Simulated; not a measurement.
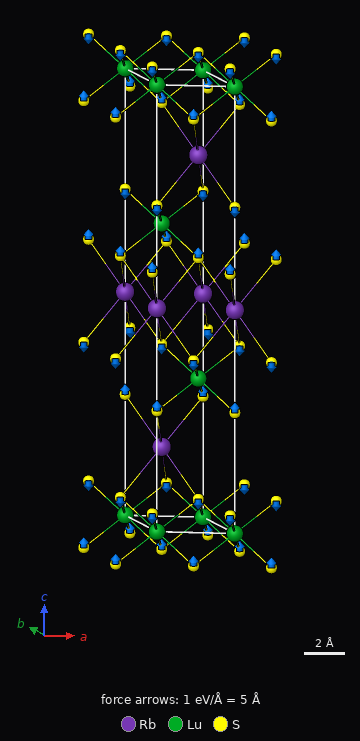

A changed version of a crystal of RbLuS₂ (built on the NaFeO2 type), with the computed forces as blue arrows. Besides, the cell is strained by +2.0 % along c and none across it (volume +2.0 %). A ball-and-stick model of the conventional cell (3 times the calculation's cell), seen slightly off an axis. Lengths and directions refer to the drawn axes.

Level of theory: DFT PBE, scalar-relativistic, plane waves, PAW. Settings: plane-wave cutoff 420 eV; k-point mesh 10 × 10 × 10; occupations gaussian; smearing width 0.05 eV; no spin polarisation.

### Describe the distortion and the response.

The atoms keep their fractional coordinates. No relaxation follows. Some distances before and after: Rb–S 3.319 → 3.353 Å, Lu–S 2.727 → 2.742 Å. The space group stays R-3m (No. 166). Energy change: +3.0 meV per atom. The pressure goes from 0.0 to −1.0 GPa. The principal stresses (compression positive) are −1.8 GPa along c and −0.6 GPa across it. The largest forces, 0.12 eV/Å, act on 2 S atoms of the calculation's cell.

Wall-clock times with 4 atoms in the input: PBE single point, 6.5 s; PBE cell relaxation, 54 s. They ran on 2 threads of Intel Xeon Platinum 8375C (Ice Lake). The times give a sense of scale, and aren't a controlled comparison. The hosts were shared with other jobs. The program was a development build.
